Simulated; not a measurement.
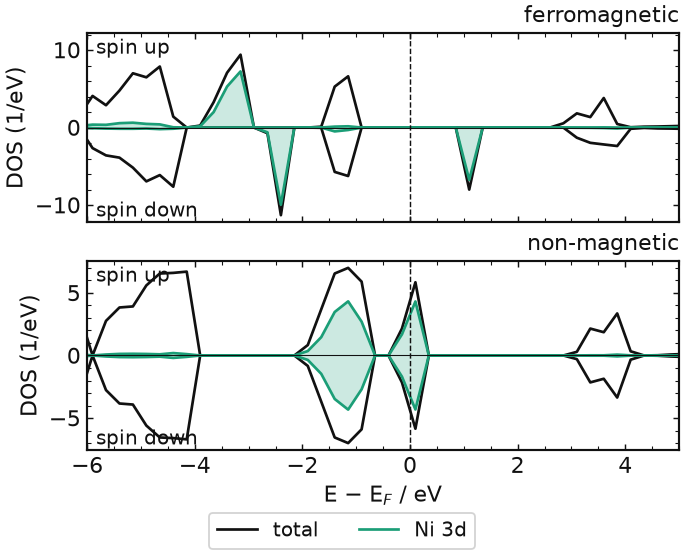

Spin-resolved densities of states of NiPtF$_{6}$, space group R-3, 8 atoms in the cell, a structure borrowed from another compound, in two magnetic states on the same cell (spin down negative; each from its own Fermi level; a run without spin polarisation is drawn as two equal halves). Computed with an electronic-structure code: DFT with r2SCAN, PAW plane waves, spin-polarised, 5×5×5 k mesh, 500 eV cutoff, Fermi-Dirac smearing of 0.1 eV.

How does the magnetic order change the electronic structure?

Ferromagnetic: net moment 2.0 μB, local moments 2.1 μB in all, gap 1.98 eV; non-magnetic: metal.

Which of these states is lowest in energy?

The ferromagnetic one; the non-magnetic state lies 225 meV an atom higher. Other orders weren't compared here.

The structure was built from a prototype or by substitution, so it need not be a known phase. The atoms aren't at rest in this cell (largest force 5.2 eV/Å), so the relaxed material can differ. Spin-orbit coupling is left out, which matters for Pt.

Of two timed runs behind this (inputs of 8 atoms), the shorter needed 97 s of wall time and the longer 5.2 min, on one thread (processor not recorded). The program was a development build.
